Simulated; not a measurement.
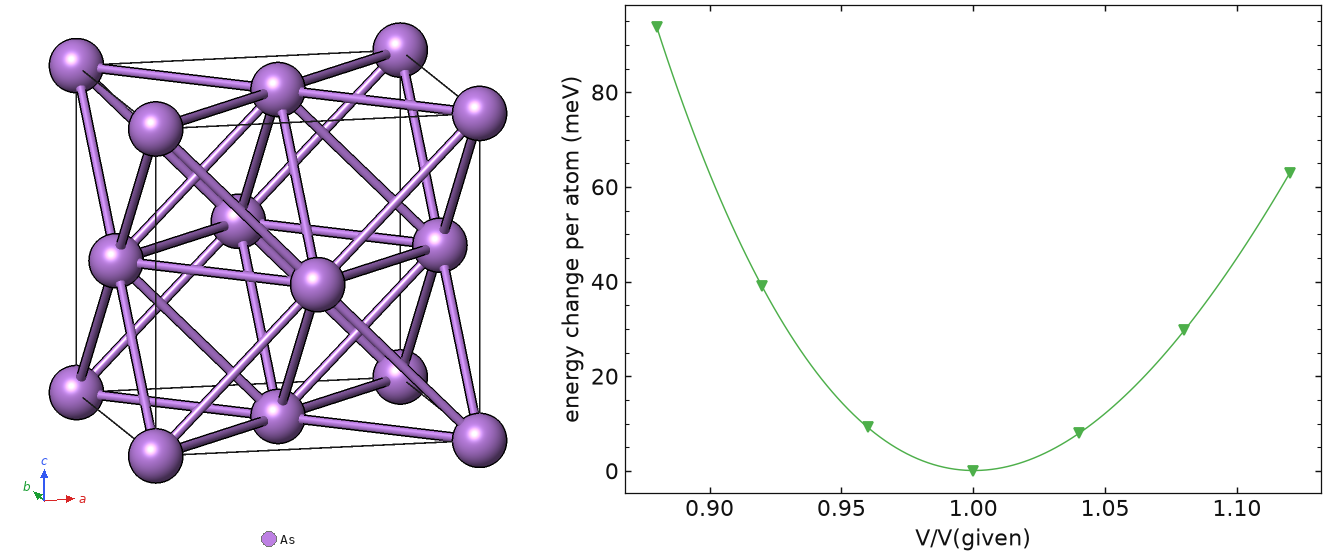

The picture above shows the energy change per atom against V/V(given) for As, space group Fm-3m (No. 225). The conventional cell is drawn beside the plot.

Structure:
```xyz
1
Lattice="0.0000 2.0971 2.0971 2.0971 0.0000 2.0971 2.0971 2.0971 0.0000" Properties=species:S:1:pos:R:3 pbc="T T T"
As    0.0000    0.0000    0.0000
```

Calculation: plane-wave DFT, scalar-relativistic PAW made under PBE with cores redone for the functional, no dispersion; the given relaxed cell is scaled uniformly, energy at zero smearing counts from the unscaled cell, pressure at the given Fermi-Dirac smearing is positive in compression. Level: PBEsol, no spin polarisation.

wave cutoff 420 eV; smearing width 0.1 eV; k mesh 15×15×15.

V(given) is 18.44 Å³/atom.

> What equilibrium volume and bulk modulus follow from the curve?

A third-order Birch–Murnaghan fit gives V0 = 18.45 Å³/atom, B0 = 91.5 GPa and B′ = 3.9.

Timing: 7 timed runs behind this (PBEsol equation of state) needed 0.47 to 0.76 s of wall time each (median 0.56 s), on 2 threads (processor not recorded). The program was a development build.
